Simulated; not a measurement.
System: NiO, space group P6_3/mmc (No. 194), 4 atoms in the cell.

```cif
data_structure
_symmetry_space_group_name_H-M 'P 1'
_symmetry_Int_Tables_number 1
_cell_length_a 2.8416
_cell_length_b 2.8416
_cell_length_c 5.3631
_cell_angle_alpha 90.000
_cell_angle_beta 90.000
_cell_angle_gamma 120.000
_cell_volume 37.50
loop_
_atom_site_label
_atom_site_type_symbol
_atom_site_fract_x
_atom_site_fract_y
_atom_site_fract_z
_atom_site_occupancy
Ni1 Ni 0.66667 0.33333 0.75000 1
Ni2 Ni 0.33333 0.66667 0.25000 1
O1 O 0.00000 0.00000 0.00000 1
O2 O 0.00000 0.00000 0.50000 1
```

Computed with an electronic-structure code: DFT PBE, scalar-relativistic, plane waves, PAW, spin-polarised, 18×18×10 k mesh, 420 eV cutoff.

What will the band structure and density of states look like? The path is Γ–M–K–Γ–A–L–H–A|L–M|H–K.

A metal: bands cross the Fermi level along this path. At H the nearest levels lie 0.17 eV below and 0.48 eV above the Fermi level. The density of states at the Fermi level is about 4.7 per eV and cell (mean within 0.25 eV), or 1.2 per atom. By projected weight, the states within 0.3 eV of the Fermi level are Ni (80 %) and O (20 %).

The structure is an invented one, so it need not be a known or stable phase. A lower state was found for this cell.

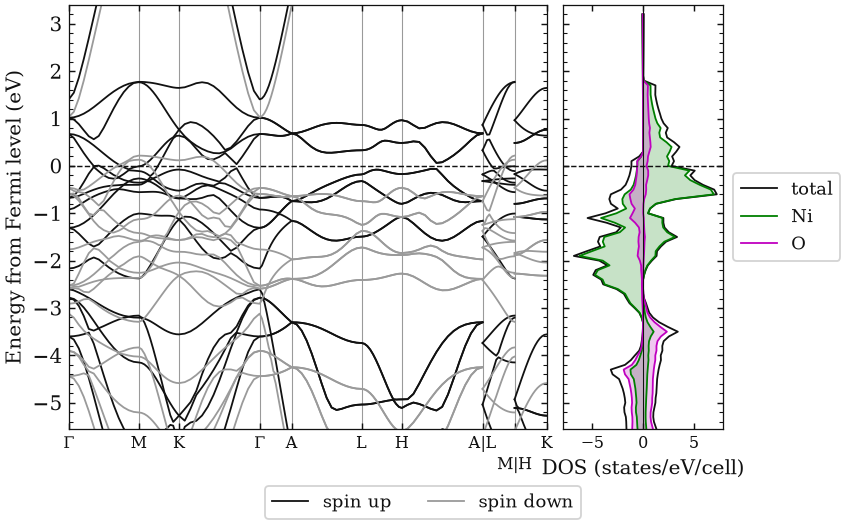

Band structure and density of states. Energies are counted from the Fermi level. The partial curves are projected on Löwdin-orthogonalised atomic shells. Spin-down states are drawn negative.

Timing: the run behind this (4 atoms in its input, 2 SCF iterations) needed 88 s of wall time on one thread of Arm Neoverse V1, with a peak memory of 0.63 GiB. Launch command: `dft run input.yaml --threads 1 --pin off --max-ram 2560MiB --backend cpu --events-out ev --progress --plain --runs-dir out`. The host was shared with other jobs. The program was a development build.
